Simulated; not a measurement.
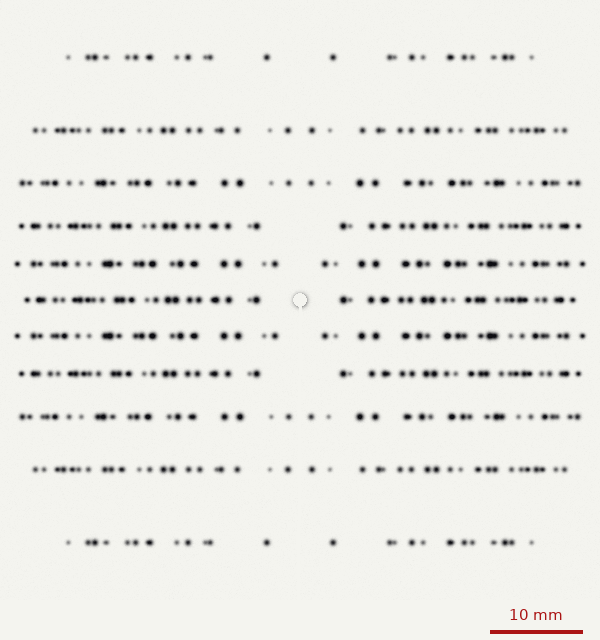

Simulated X-ray rotation photograph: Mo Kα radiation (λ = 0.7107 Å), cylindrical film of radius 28.65 mm unrolled, rotation axis vertical and normal to the beam, kinematic intensities without Lorentz or polarisation factors, the film spanning ±63° about the beam; spots down to d = 0.67 Å.

**What lattice repeat along the rotation axis do the layer lines give?**

The first layer line lies 3.9 mm from the equator, so tan ν = 0.138, sin ν = 0.136 and the period is λ/sin ν = 5.22 Å. Further lines follow at 8.1, 12.8, 18.6, 26.7 mm.

The crystal is ThTe, space group F-43m (No. 216), a = 7.377 Å. Structure: the input geometry of an electronic-structure calculation (not necessarily at equilibrium); the starting structure was generated, so it need not be a known form of this composition.

**About which axis was it rotated?**

About [110] (or an equivalent direction), whose length in the conventional cell is 10.433 Å; the F centring shortens the period to 1/2 of it.

Cost: a run of the PBEsol single point behind this (2 atoms in its input) took 1.4 s on 4 threads of Arm Neoverse N1, with a peak memory of 0.42 GiB. The host was shared, so the time is rough. The program was a development build.
